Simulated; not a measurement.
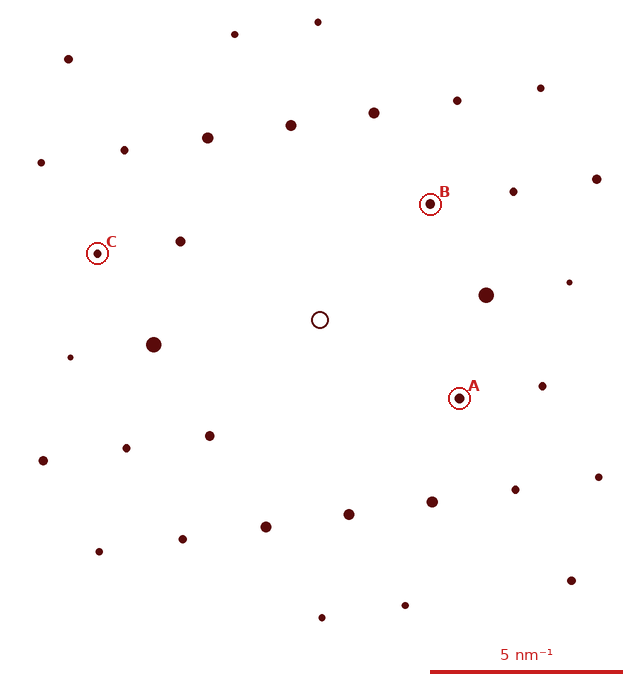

Simulated selected-area electron diffraction pattern (200 kV, kinematic approximation, thin crystal, B = 0.3 Å² for all atoms). The zone axis points towards the electron source and the pattern is seen from the source side.

The sample is ScPd3, space group P6_3/mcm (No. 193), a = 5.256 Å, c = 5.798 Å (hexagonal axes). Structure: the end point of a relaxation with the program, DFT PBE, scalar-relativistic, plane waves, PAW; the starting structure was generated, so it need not be a known form of this composition.

```
Sc Pd
1.0
     5.25550    0.00000    0.00000
    -2.62775    4.55140    0.00000
     0.00000    0.00000    5.79807
Sc Pd
2 6
Direct
  0.00000 0.00000 0.00000
  0.00000 0.00000 0.50000
  0.44703 0.00000 0.25000
  0.44703 0.44703 0.75000
  0.00000 0.44703 0.25000
  0.55297 0.00000 0.75000
  0.55297 0.55297 0.25000
  0.00000 0.55297 0.75000
```

Spot A is indexed -1 -1 1 and spot B 1 -2 -1.

**Give hkl for C.**

C = −(4/3)A − (1/3)B = 1 2 -1 (d = 1.649 Å).

**Find the zone axis.**

The cross product of A and B is parallel to [101]; every spot obeys hu + kv + lw = 0.

**What are the spacings of A and B and the angle between them?**

d(A) = 2.393 Å, d(B) = 2.393 Å, and the angle is 75.9°.

The PBE cell relaxation behind this (8 atoms in its input) took 7.8 min (wall time) on one thread of Arm Neoverse N1, with a peak memory of 0.9 GiB. Command: `dft run input.yaml --threads 1 --pin off --max-ram 2560MiB --backend cpu --events-out ev --progress --plain --runs-dir out`. The host was shared, so the time is rough. The program was a development build.
